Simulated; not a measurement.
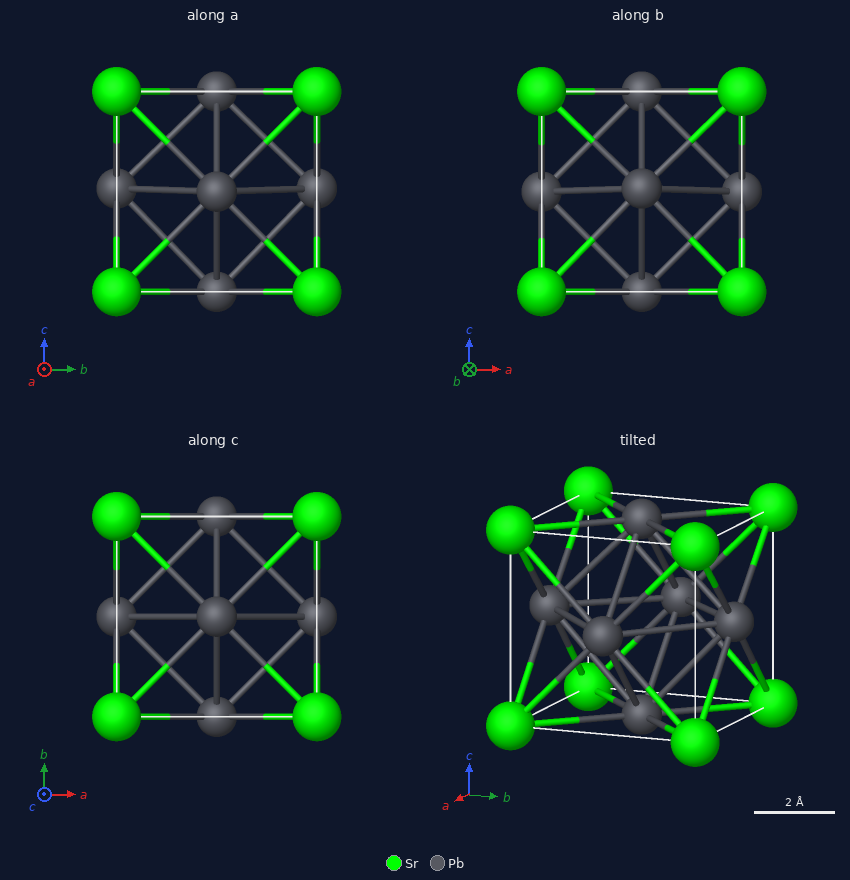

A ball-and-stick rendering, viewed along the a axis, along the b axis, along the c axis and slightly off an axis. The box is the conventional unit cell; atoms on or close to its faces, edges and corners are drawn wherever they repeat.

Lattice parameters: a = 5.0546 Å, b = 5.0546 Å, c = 5.0546 Å, α = 90.000°, β = 90.000°, γ = 90.000°.

Write down what is shown as a CIF with its space group and independent sites, with free fractional coordinates to two decimals.

Answer.
```cif
data_structure
_symmetry_space_group_name_H-M 'P m m 2'
_symmetry_Int_Tables_number 25
_cell_length_a 5.0546
_cell_length_b 5.0546
_cell_length_c 5.0546
_cell_angle_alpha 90.000
_cell_angle_beta 90.000
_cell_angle_gamma 90.000
_cell_volume 129.14
loop_
_atom_site_label
_atom_site_type_symbol
_atom_site_symmetry_multiplicity
_atom_site_Wyckoff_symbol
_atom_site_fract_x
_atom_site_fract_y
_atom_site_fract_z
_atom_site_occupancy
Sr1 Sr 1 a 0.00 0.00 0.00 1
Pb1 Pb 1 d 0.50 0.50 0.00 1
Pb2 Pb 1 c 0.50 0.00 0.52 1
Pb3 Pb 1 b 0.00 0.50 0.50 1
```

The structure was taken from a structure type filled with these elements by a generator (whether the compound takes this form wasn't checked). The cell was then strained or its atoms displaced on purpose. An electronic-structure calculation with the program was run on it.

Cost: the PBE single point behind this (4 atoms in its input) needed 14 s of wall time on 2 threads of Intel Xeon 6975P-C (Granite Rapids), with a peak memory of 0.68 GiB. Launch command: `dft run input.yaml --threads 2 --pin off --max-ram 2662MiB --backend cpu --events-out ev --progress --plain --runs-dir out`. The host was shared with other jobs. The program was a development build.
